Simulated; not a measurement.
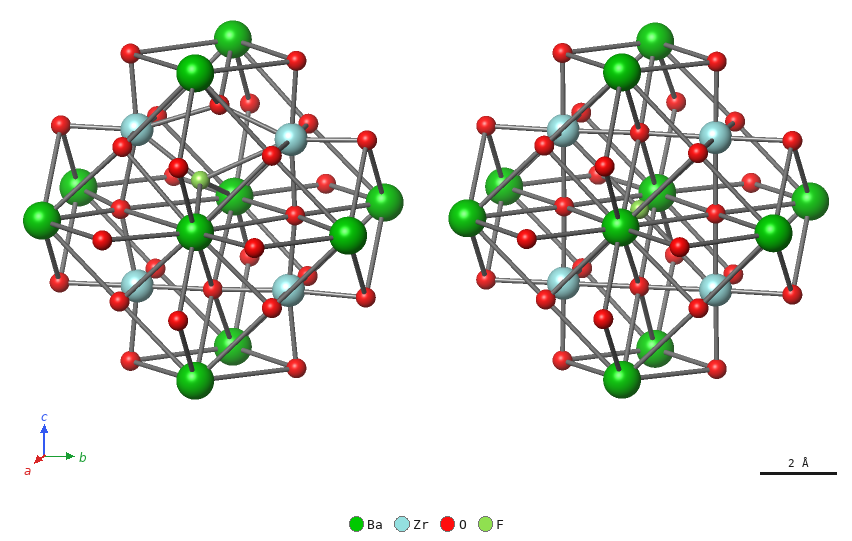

Two geometries of a defect cell of composition Ba8Zr8O24F (cell charge +1), drawn at one scale. One is the start of a relaxation, the other its converged end. Style: ball-and-stick. Shown: the atoms within 5.0 Å of the atom that moves most (axes of the cell of the calculation (origin shifted)), slightly off an axis.

All numbers below come from DFT, PBEsol, PAW, plane waves. Settings: plane-wave cutoff 420 eV; k-point mesh 1 × 1 × 1; mesh shifted by (0.25, 0.25, 0.25); collinear spin; atoms relaxed in a fixed cell; force threshold 0.03 eV/Å; at most 80 steps.

> Which one is relaxed?

The left one is the relaxed one. Over 18 geometry steps the energy falls by 3.370 eV per cell of the calculation. The largest force component goes from 5.2 to 0.028 eV/Å. The largest move is that of the F atom, 0.86 Å along [0 −1 2]. Largest moves by element: F 0.86 Å, O 0.78 Å, Ba 0.23 Å, Zr 0.08 Å. The lattice vectors keep their values. Among the contacts that change: F–Zr 2.944 → 3.751 Å, Ba–O 2.957 → 3.752 Å, Ba–O 3.006 → 3.774 Å, F–Zr 2.920 → 2.166 Å. Bond angles that change, for instance: Ba–F–Ba 178.6° → 133.2°, Zr–O–Zr 177.8° → 137.7°, O–Zr–O 90.7° → 120.6°. Cost: 22 s on 1 × NVIDIA GB200 with 8 threads of Arm Neoverse-V2, peak memory 1.8 GiB.

Limits of the set-up: the periodic images lie only 8.4 Å apart, so the values are limited by the cell's size; the cell is charged, on a uniform background, and energies carry no finite-size correction.
